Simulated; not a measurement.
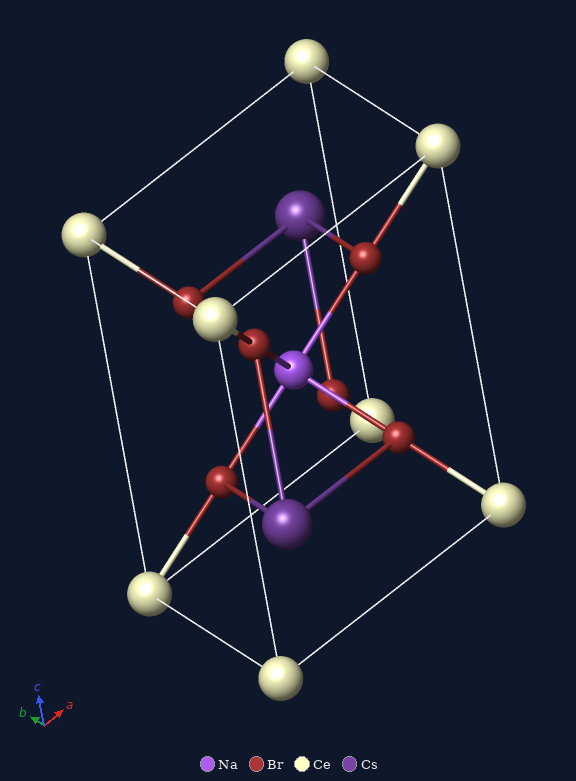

Shown here is a ball-and-stick view of the crystal, taken slightly off an axis. Lines trace the edges of the simulation cell.

Results below were computed with DFT, PAW plane waves, r2SCAN; the settings were plane waves up to 500 eV, the zone sampled with 4×4×4 points, Gaussian smearing of 0.013 eV, no spin polarisation (a spin-restricted run, not always the ground state).

Q: Predict the Bader charges.

A: Cs +0.89 e; Na +0.87 e; Ce +1.96 e; Br -0.77 e.

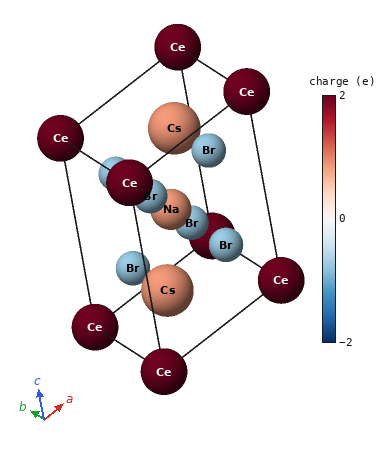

The atoms coloured by those charges.

Origin of the cell: a generated cell, made by putting these elements into a known structure type (the compound may or may not exist in this form). Atoms and cell were optimised with DFT, PAW plane waves, r2SCAN.

Cost: the run behind this (10 atoms in its input) took 94 s on 2 threads of AMD EPYC 7B13 (Zen 3). The host was shared, so the time is rough. The program was a development build.
